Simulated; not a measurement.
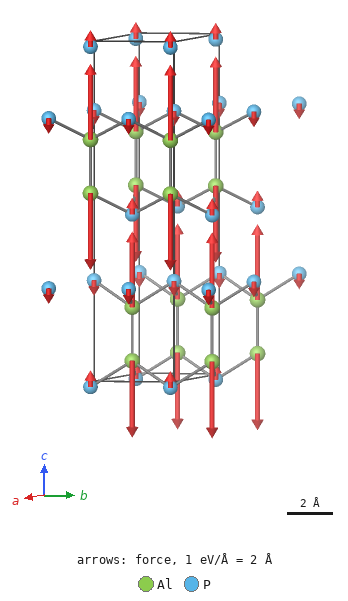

Starting geometry of a crystal of AlP (a generated structure, set up in P6_3mc) (coarse preliminary run) with the computed forces as red arrows. The picture is a ball-and-stick view of the cell of the calculation, repeated 2 × 2 × 1 with one cell outlined, seen from a free direction.

Computed with DFT PBE+D3(BJ), scalar-relativistic, plane waves, PAW.

Input file:
```yaml
crystal:
  lattice:
    - [3.61952373, 0.0, 0.0]
    - [-1.80976186, 3.1345995, 0.0]
    - [0.0, 0.0, 15.47503267]
  atoms:
    - { symbol: Al, position: [0.33333333, 0.66666667, 0.06915932] }
    - { symbol: Al, position: [0.33333333, 0.66666667, 0.22728699] }
    - { symbol: Al, position: [0.66666667, 0.33333333, 0.72728699] }
    - { symbol: Al, position: [0.66666667, 0.33333333, 0.56915932] }
    - { symbol: P, position: [0.66666667, 0.33333333, 0.0] }
    - { symbol: P, position: [0.0, 0.0, 0.29644631] }
    - { symbol: P, position: [0.0, 0.0, 0.79644631] }
    - { symbol: P, position: [0.33333333, 0.66666667, 0.5] }
basis:
  ecutwfc: 420
kpoints:
  mp_grid: { grid: [6, 6, 1] }
hamiltonian:
  xc: pbe
  dispersion: d3bj
scf:
  occupations: { method: gaussian, width: 0.1 }
  lower_state_search: "off"
output:
  forces: true
  stress: true
  eigenvalues: true
relax:
  adjacent_minimum: "off"
  f_tol: 0.04
  max_steps: 70
  cell: { stress_tol: 0.4 }
```

Run as
```bash
dft run input.yaml --threads 1 --pin off --max-ram 2048MiB --backend cpu --events-out ev --progress --plain --runs-dir out
```

Q: Is this structure relaxed? If not, where do the atoms go?

A: It isn't relaxed: the largest force vector, on Al atoms, is 1.75 eV/Å. The final displacements follow the starting forces only in part (cosine between the two patterns 0.58). Over 13 accepted moves (15 points after the start) the energy falls by 619 meV per atom. Largest force component: 1.7 eV/Å at the start, 0.018 eV/Å at the end. Pressure: 1.92 GPa at the start and 0.01 GPa at the end. The line search rejected the trial step at point 12 of the run, counted from 0. The SCF was repeated once at an unchanged geometry on a basis and grid sized afresh for the cell, which shifted the energy by less than 0.05 meV per atom at most. The largest moves relative to the cell, 0.97 Å, are those of Al2 and Al3. Al2 goes along +c. Largest moves by element: Al 0.97 Å, P 0.92 Å. The volume changes by −15.6 %, with a = b 3.620 → 3.725 Å (+2.9 %), c 15.475 → 12.336 Å (−20.3 %). Near-neighbour distances that change, for instance: Al2–P8 4.220 → 2.325 Å, Al1–P6 4.091 → 2.850 Å, Al1–Al2 2.447 → 2.909 Å, Al2–P6 2.348 → 2.388 Å. New bonds form: Al2–P8 (4.22 → 2.33 Å), Al3–P5 (4.22 → 2.33 Å). Among the angles between lasting bonds that change: Al1–P5–Al1 100.9° → 105.2°, P5–Al1–P5 100.9° → 105.2°. The space group stays P6_3mc (No. 186).

Timing: the PBE+D3(BJ) cell relaxation behind this (8 atoms in its input) needed 45 s of wall time on one thread of Arm Neoverse V2, with a peak memory of 0.34 GiB. The host was shared with other jobs. The program was a development build.
